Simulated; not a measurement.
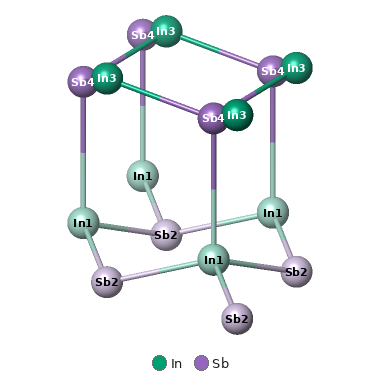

The system is a bilayer of two InSb sheets of the honeycomb type, the upper one turned by 180 degrees about the normal (4 atoms in the cell); the picture shows the reference structure; the lower layer is drawn fainter. The upper layer of a bilayer is slid along a line and lifted, both layers rigid. Coordinates scanned: (1) slide of the upper layer along the long diagonal of the hexagonal surface cell, from Sb4 above In1; (2) distance between the facing planes of atoms. Grid: 9 × 6 points. Points are written as (first, second). Energies are in meV/Å², from the lowest grid point. Method: DFT PBE+D3(BJ), scalar-relativistic, plane waves, PAW. Settings: cutoff 420 eV, k-mesh 6×6×1, gaussian smearing 0.05 eV, no spin polarisation.

Its coordinates:

```yaml
crystal:
  lattice:
    - [4.64532, 0.00000, 0.00000]
    - [-2.32266, 4.02297, 0.00000]
    - [0.00000, 0.00000, 19.04912]
  atoms:
    - { symbol: In, position: [0.33333, 0.66667, 0.27689] }
    - { symbol: Sb, position: [0.66667, 0.33333, 0.23623] }
    - { symbol: In, position: [0.66667, 0.33333, 0.50129] }
    - { symbol: Sb, position: [0.33333, 0.66667, 0.46063] }
```

Range: slide of the upper layer along the long diagonal of the hexagonal surface cell from 0.00 to 7.15 Å; distance between the facing planes of atoms from 3.50 to 5.30 Å.

Question: What landscape does the calculation give?

Answer: The lowest grid point is at (0.00 Å, 3.50 Å). It lies at the edge of the scanned range, so the true minimum may lie outside. The highest grid point, (2.68 Å, 5.30 Å), lies 16.5 meV/Å² above the lowest.

```
second ↓, first →  0.00  0.89  1.79  2.68  3.58  4.47  5.36  6.26  7.15
             5.30  16.2  16.3  16.5  16.5  16.5  16.5  16.5  16.4  16.3
             4.70  13.1  13.4  13.9  14.1  14.0  13.8  13.8  13.7  13.3
             4.30   9.9  10.4  11.5  12.0  11.7  11.2  11.1  10.9  10.3
             4.02   6.9   7.7   9.5  10.5   9.8   8.9   8.7   8.4   7.5
             3.77   3.8   4.9   7.6   9.3   8.1   6.6   6.3   5.9   4.5
             3.50   0.0   1.5   5.7   8.5   6.4   3.9   3.5   2.7   0.9
```

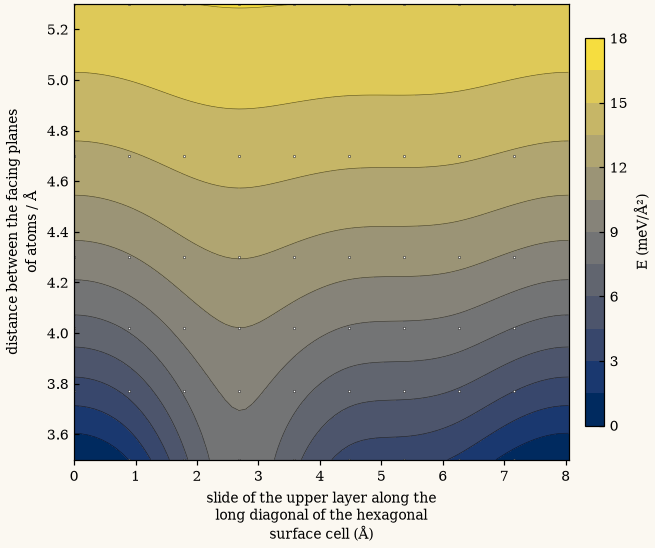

In the figure: filled contours, dots at the grid points. Between grid points the surface is interpolated.

Time for the 54 points that were run: 14 min on 1 thread of Arm Neoverse V1 (shared host).

PAW datasets: the set soft_1.
